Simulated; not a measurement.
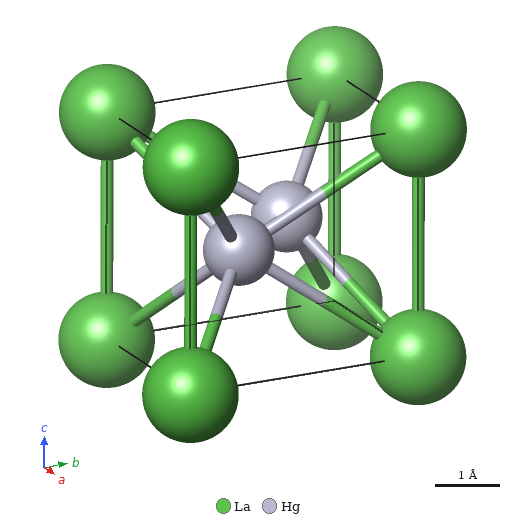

Ball-and-stick representation of a periodic structure, projected slightly off an axis. The edges of the unit cell are marked. Cell: a = 5.133 Å, b = 5.095 Å, c = 3.635 Å, α = 90.71°, β = 89.46°, γ = 120.58°.

Chemical formula LaHg$_{2}$. No symmetry beyond translations is left (P1). It is a distorted form of a primitive hexagonal structure, space group P6/mmm (No. 191) within 0.25 Å: AlB₂ type. Counting shared atoms by their share gives 1 La, 2 Hg, or 3 atoms. Each La atom is coordinated by twelve Hg and two La (about 3.4 to 3.6 Å to Hg, 3.6 Å to La). Hg is linked to six La and three Hg (about 3.4 to 3.6 Å to La, 2.9 to 3.0 Å to Hg). The bonds build a three-dimensional framework.

It goes back to a structure type known for this compound. The cell was then strained or its atoms displaced on purpose. The program was used for an electronic-structure calculation on it.

Run time: the PBE single point behind this (3 atoms in its input) took 78 s of wall time on 2 threads of Arm Neoverse N1, with a peak memory of 0.93 GiB. The host was shared, and the program was a development build.
